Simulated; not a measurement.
Run report: Al2GaN3, density-of-states calculation

- system: Al2GaN3 (disordered cell, 12 atoms in the cell)
- method: DFT PBE, scalar-relativistic, plane waves, PAW, no spin polarisation

It belongs to a series of runs on one base structure; here: atoms packed at random at 1.16 times the crystal's volume, relaxed. Figures and captions count atoms from 1; the log counts them from 0 in places.

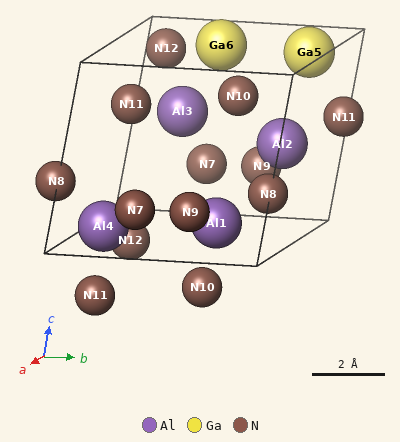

Figure 1. The input geometry (spheres-only view of the cell of the calculation, seen slightly off an axis; bonded neighbours outside the cell are drawn too; atoms are numbered from 1 in the order of the input).

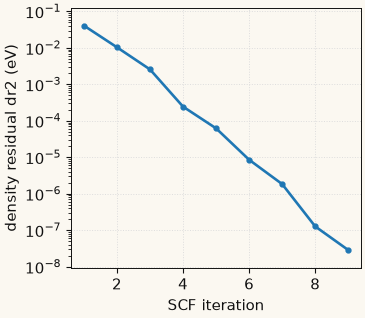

Figure 2. Convergence of the self-consistent field: density residual dr2 against the SCF iteration. The residual falls at every step.

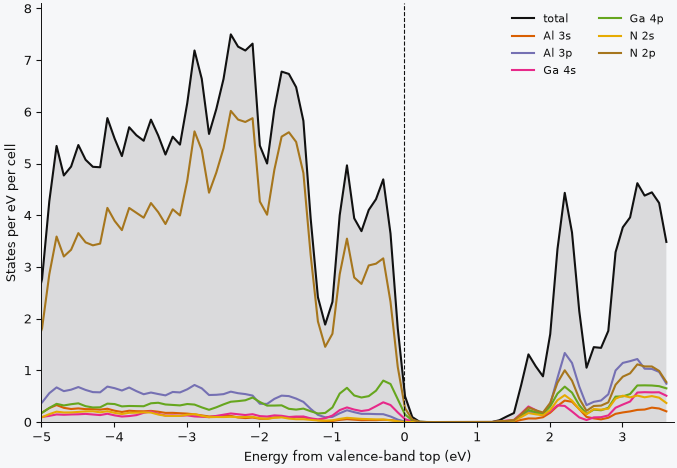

Figure 3. Density of states (projected on Löwdin-orthogonalised atomic shells), with energies from the valence-band top. There is a gap of 1.42 eV on the k-point mesh.

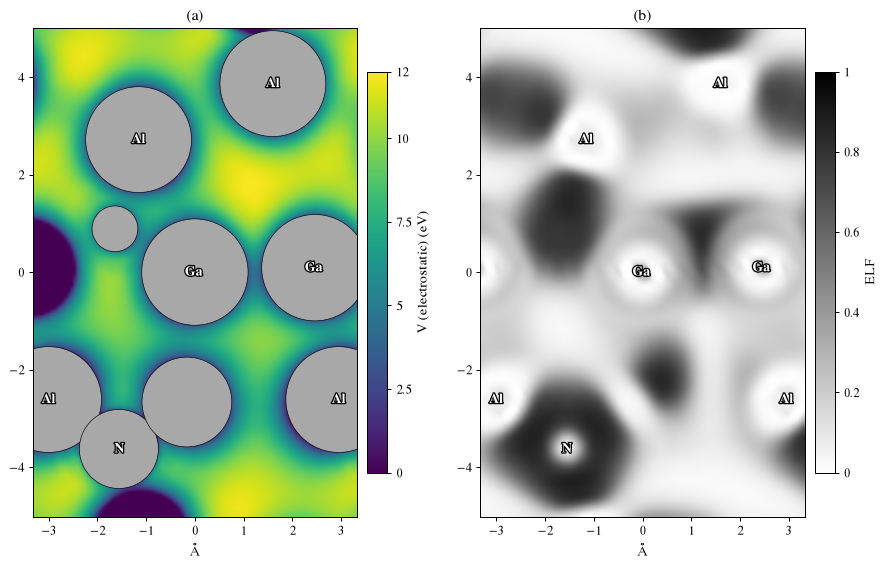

Figure 4. (a) electrostatic potential (local pseudopotential plus Hartree) felt by an electron; (b) electron localisation function on the (101) plane of the calculation cell. Grey discs, where drawn, cover atomic cores. The section cuts through Al, Ga and N sites. Al–N (1.78 Å): the ELF is about 0.85 at the midpoint. Ga–Ga (2.46 Å): the ELF peaks at about 0.65 between the atoms. Outside the cores the potential energy rises away from the atoms and is highest about 2.0 Å from the nearest atoms; outside the discs it spans about 11 eV, and its zero is arbitrary. The plotted fields are those of the smooth pseudo-waves, so they aren't physical inside the PAW spheres.

The input and output of the run follow.

**Input file**
```yaml
crystal:
  lattice:
    - [5.394474, -1.228398, -1.476168]
    - [-1.239572, 5.816229, 0.285849]
    - [-1.527412, 0.253542, 5.406334]
  atoms:
    - { symbol: Al, position: [0.9669818429, 0.7639714084, 0.2032760834] }
    - { symbol: Al, position: [0.730724185, 0.9315255991, 0.5722258818] }
    - { symbol: Al, position: [0.5784915533, 0.3941912512, 0.6686129494] }
    - { symbol: Al, position: [0.8727833369, 0.2132543105, 0.1275371571] }
    - { symbol: Ga, position: [0.2822753931, 0.8454574387, 0.9367368424] }
    - { symbol: Ga, position: [0.2704734891, 0.4261571203, 0.9444074393] }
    - { symbol: "N", position: [0.276659768, 0.4643704303, 0.3263732869] }
    - { symbol: "N", position: [0.9049125351, 0.9604262978, 0.354545777] }
    - { symbol: "N", position: [0.3241859472, 0.7345467646, 0.3441887588] }
    - { symbol: "N", position: [0.8497736758, 0.7195870917, 0.8364205748] }
    - { symbol: "N", position: [0.828392719, 0.2217989065, 0.7557755495] }
    - { symbol: "N", position: [0.4944121687, 0.2375140805, 0.9671017007] }
basis:
  ecutwfc: 420
kpoints:
  mp_grid: { grid: [5, 4, 5] }
hamiltonian:
  xc: pbe
scf:
  occupations: { method: gaussian, width: 0.02 }
  n_extra_bands: 8
output:
  forces: true
  stress: true
  eigenvalues: true
  populations: true
  dos:
    method: { smearing: { sigma: 0.1, scheme: gaussian } }
    projected: true
    de: 0.02
  write_density: true
  write_potential: true
  elf: true
  volumetric_format: npy
```

Command:
```bash
dft run input.yaml --threads 2 --pin off --max-ram 5120MiB --backend cpu --events-out ev --progress --plain --runs-dir out
```

**What the program printed**
```
scf.n_extra_bands = 8 over 34 filled bands (N_el = 68.0): the run solves 42 bands
Engine: dft, x86_64-unknown-linux-gnu
Pseudopotentials: kind: paw
Pseudopotential: Al, paw, valence charge 3, recommended cutoff 420 eV (normal), Al.paw
Pseudopotential: Ga, paw, valence charge 13, recommended cutoff 420 eV (normal), Ga.paw
Pseudopotential: N, paw, valence charge 5, recommended cutoff 420 eV (normal), N.paw
Functional definition: PBE
  parameter kappa = 0.804
  parameter beta = 0.06672455060314922
  exchange = pbe_x(kappa = kappa, mu = beta*pi^2/3)
  correlation = pbe_c(beta = beta)
Crystal: 12 atoms, lattice volume = 148.890 Å³
Basis set: ecut = 420 eV, 2939 PW (Γ), exchange–correlation on 80×80×80 points (8 copies of the dense FFT grid, shifted against one another)
Bands: 42, of which v1, the nominal top of the filled ones, is band 34 counted from 1 (33 counted from 0)
Symmetry: 1 space group operations
Space group: P1 (ITA 1), of the structure as read, at distance tolerance 5.3e-5 Å
k-points: 51 of 100 (time reversal used)
Non-local potential: Al, projectors of the file, l = 0: 2, l = 1: 2, l = 2: 1
Non-local potential: Ga, projectors of the file, l = 0: 2, l = 1: 2, l = 2: 3, l = 3: 1
Non-local potential: N, projectors of the file, l = 0: 2, l = 1: 2, l = 2: 1
PAW form: soft (Blöchl's): semilocal exchange-correlation on the pseudo side does not see the compensation charge
PAW one-centre angular grid: Al, 110 points (default); XC on 64 Gauss nodes
PAW one-centre angular grid: Ga, 590 points (default); XC on 64 Gauss nodes
PAW one-centre angular grid: N, 110 points (default); XC on 64 Gauss nodes
Initial density: superposition of atomic densities (neutral atoms: chi_scale 0, normalization atom), corrected by the library's trained network
Initial wavefunctions: pseudopotential atomic-orbital guess
Functional: x = pbe(κ = 0.804, μ = 0.2195149727645171), c = pbe(β = 0.06672455060314922)
SCF iter   1: F=—  HF=-12026.045327 eV  |F-HF|=—  |Δ(HF+E_count)|=         —  Δρ=5.25e-3  dr2=4.09e-2  ethr=1.77e-3  ⟨swp⟩=6.8  Hψ=9543  notcnv=0  defer=3
preconditioner: auto → Resta (q_TF=auto, 2.394 Å⁻¹)  ε∞=4.7  [insulator: Δε(μ)=1.456 eV  Ē_g=12.973 eV  σ=0.020 eV  W_gap=1.00  n_scr=36 (ndim 8)  ℏωp=25.1 eV  f_vac=0.000  D(μ)=0.00/eV (n_scr^D=0)  ε∞_Penn≈4.7]
SCF iter   2: F=—  HF=-12026.040333 eV  |F-HF|=—  |Δ(HF+E_count)|=   4.99e-3  Δρ=2.70e-3  dr2=1.04e-2  ethr=6.02e-5  ⟨swp⟩=3.1  Hψ=4493  notcnv=0  defer=144
SCF iter   3: F=—  HF=-12026.040629 eV  |F-HF|=—  |Δ(HF+E_count)|=   2.96e-4  Δρ=1.12e-3  dr2=2.57e-3  ethr=1.52e-5  ⟨swp⟩=2.4  Hψ=3880  notcnv=0  defer=144
SCF iter   4: F=—  HF=-12026.040686 eV  |F-HF|=—  |Δ(HF+E_count)|=   5.66e-5  Δρ=3.51e-4  dr2=2.45e-4  ethr=3.77e-6  ⟨swp⟩=2.0  Hψ=3812  notcnv=0  defer=144
SCF iter   5: F=—  HF=-12026.040807 eV  |F-HF|=—  |Δ(HF+E_count)|=   1.22e-4  Δρ=1.72e-4  dr2=6.22e-5  ethr=3.60e-7  ⟨swp⟩=2.0  Hψ=3586  notcnv=0  defer=144
SCF iter   6: F=—  HF=-12026.040802 eV  |F-HF|=—  |Δ(HF+E_count)|=   5.12e-6  Δρ=6.80e-5  dr2=8.55e-6  ethr=9.14e-8  ⟨swp⟩=2.9  Hψ=3688  notcnv=0  defer=144
SCF iter   7: F=—  HF=-12026.040805 eV  |F-HF|=—  |Δ(HF+E_count)|=   2.75e-6  Δρ=3.37e-5  dr2=1.84e-6  ethr=1.26e-8  ⟨swp⟩=2.0  Hψ=3530  notcnv=0  defer=144
SCF iter   8: F=—  HF=-12026.040806 eV  |F-HF|=—  |Δ(HF+E_count)|=   5.60e-7  Δρ=8.77e-6  dr2=1.27e-7  ethr=2.71e-9  ⟨swp⟩=2.0  Hψ=3022  notcnv=0  defer=144
SCF iter   9: F=-12026.040806 eV  HF=-12026.040806 eV  |F-HF|=1.20e-8  |Δ(HF+E_count)|=   5.86e-8  Δρ=4.34e-6  dr2=2.86e-8  ethr=1.47e-10  ⟨swp⟩=14.1  Hψ=14591  notcnv=0
SCF 1 converged in 9 iterations: F = -12026.040806 eV  dr2 = 2.86e-8
  greatest PAW one-centre occupation: 0.996 electrons in one spin orbital (limit 2), on the Ga atom at site 4 (counted from 0), in its partial waves of l = 2
SCF converged after 9 iterations
Free energy (F): -12026.040806 eV
Harris-Foulkes:  -12026.040806 eV  (|F-HF|=1.20e-8)
Internal energy: -12026.040806 eV  (E = F + TS)
E sigma→0 (E₀):  -12026.040806 eV
Fermi energy:    8.139739 eV
--- Per-component energies (eV) ---
  E_band       = -82.176286
  E_kinetic    = 1118.439604
  E_local      = -6106.789278  (includes V_loc(G=0)·N_el)
  E_nonlocal   = 1165.523682
  E_hartree    = 2695.197809
  E_xc         = -660.461889
  E_vxc        = -693.654247  (∫ρ·V_xc dr)
  E_paw        = -6613.700595  (= ΣΔE_a)
  E_vpaw       = -956.091261  (= ΣTr[D̂ρ^β])
  E_aug_tail   = 0.000337  (compensation charges beyond the density's cutoff)
  E_ewald      = -3624.250475
  E_smearing   = -0.000000  (= −TS)
  E_closure    = -0.000000  (closes the sum)
  Σ components = -12026.040806   (vs F -12026.040806, Δ=0.00e0)
--- Forces (eV/Å), atoms counted from 1 ---
  atom   1  Al     0.00203526    -0.01377467    -0.00520283
  atom   2  Al    -0.00593113     0.01183096     0.00616778
  atom   3  Al     0.00650339     0.00097923    -0.00598676
  atom   4  Al    -0.00167356     0.00222435     0.01232048
  atom   5  Ga    -0.00033844    -0.02676559    -0.00221664
  atom   6  Ga     0.01007065     0.01566932    -0.00398589
  atom   7  N      0.00740694     0.02256795    -0.00151420
  atom   8  N     -0.00709727    -0.00385831     0.00364326
  atom   9  N     -0.00607114    -0.03091063    -0.00119251
  atom  10  N     -0.00238131     0.01285012     0.00418146
  atom  11  N     -0.03261432    -0.00510065    -0.01269465
  atom  12  N      0.03010024     0.01436928     0.00647709
  max |Σ_I F_I| component: 8.14e-5 eV/Å
--- Stress (GPa, compression-positive) ---
        0.015198      -0.009073      -0.015585
       -0.009069      -0.000519      -0.017757
       -0.015533      -0.017728      -0.004772
  P = ⅓ Tr σ = 0.0033 GPa (0.033 kbar)
--- Band table (eV; the first three rows and the last of 51) ---
  k-point 0: bands = ["-10.2660", "-8.1018", "-7.5069", "-7.1966", "-6.8360", "-6.7564", "-6.7427", "-6.7315", "-6.6818", "-6.5750", "-6.5333", "-6.5206", "-6.1101", "-5.9515", "-5.5754", "-4.3490", "-0.1917", "0.4450", "1.2219", "1.4451", "1.8471", "2.3789", "2.7583", "3.3923", "3.8780", "4.1106", "4.4209", "5.0779", "5.3247", "5.5457", "5.8617", "6.1476", "6.2182", "7.0548", "9.4637", "10.9331", "10.9883", "12.0029", "12.4724", "12.8948", "13.0125", "13.3121"]
  k-point 1: bands = ["-10.2275", "-8.1110", "-7.5095", "-7.2001", "-6.8337", "-6.7633", "-6.7389", "-6.7228", "-6.6790", "-6.5739", "-6.5376", "-6.5189", "-6.2195", "-5.9472", "-5.5980", "-4.3421", "0.0307", "0.4631", "1.0156", "1.3570", "1.7625", "2.4837", "2.8860", "3.5601", "3.9793", "4.2270", "4.4545", "4.9343", "5.3229", "5.5043", "5.8216", "6.0884", "6.3921", "6.8719", "9.6534", "10.9153", "11.1204", "11.8013", "12.2403", "12.7171", "12.8765", "13.2516"]
  k-point 2: bands = ["-10.1615", "-8.1299", "-7.5143", "-7.2057", "-6.8291", "-6.7755", "-6.7342", "-6.7091", "-6.6668", "-6.5708", "-6.5486", "-6.5172", "-6.3853", "-5.9451", "-5.6309", "-4.3357", "0.1324", "0.7787", "0.9460", "1.0842", "1.6893", "2.6834", "3.0927", "3.5529", "3.8998", "4.3678", "4.5128", "4.8663", "5.3629", "5.4249", "5.7842", "5.9813", "6.6215", "6.9425", "9.6233", "10.9042", "11.4130", "11.6411", "11.7954", "12.5810", "12.8098", "13.1941"]
  k-point 50: bands = ["-10.1967", "-7.9541", "-7.4881", "-7.2670", "-6.8405", "-6.7887", "-6.7480", "-6.7199", "-6.7063", "-6.6068", "-6.5464", "-6.5328", "-6.1810", "-6.0161", "-5.7715", "-4.4138", "-0.1252", "0.5356", "1.4239", "1.7168", "2.1523", "2.4885", "3.0010", "3.5819", "3.7419", "4.1542", "4.5280", "4.9635", "5.0355", "5.2712", "5.7088", "6.0514", "6.5680", "6.8603", "9.5036", "10.4107", "10.7364", "11.7069", "12.3737", "12.7712", "13.0103", "13.1987"]
--- Löwdin populations: 12 sites ---
  site symbol       q [e]
     0     Al      1.8856
     1     Al      1.8817
     2     Al      1.8947
     3     Al      1.9422
     4     Ga     12.5205
     5     Ga     12.5357
     6      N      5.5779
     7      N      6.0055
     8      N      5.6235
     9      N      5.9870
    10      N      5.9447
    11      N      5.8224
  spilling = 0.005568 (of n_electrons = 68.000000)
```

**Summary**

| quantity | value |
| --- | --- |
| outcome | converged |
| electrons treated | 68 |
| free energy | −12026.0408 eV |
| Fermi energy | 8.140 eV |
| gap on the k-point mesh | 1.42 eV |
| pressure | 0.00 GPa |
| largest force (length of the vector) | 0.035 eV/Å |
| hardware | 2 threads of Intel Xeon @ 2.70GHz, 189 GiB of memory available, shared host |
| wall time | 25 s (CPU time 48 s) |
| peak memory | 0.56 GiB |
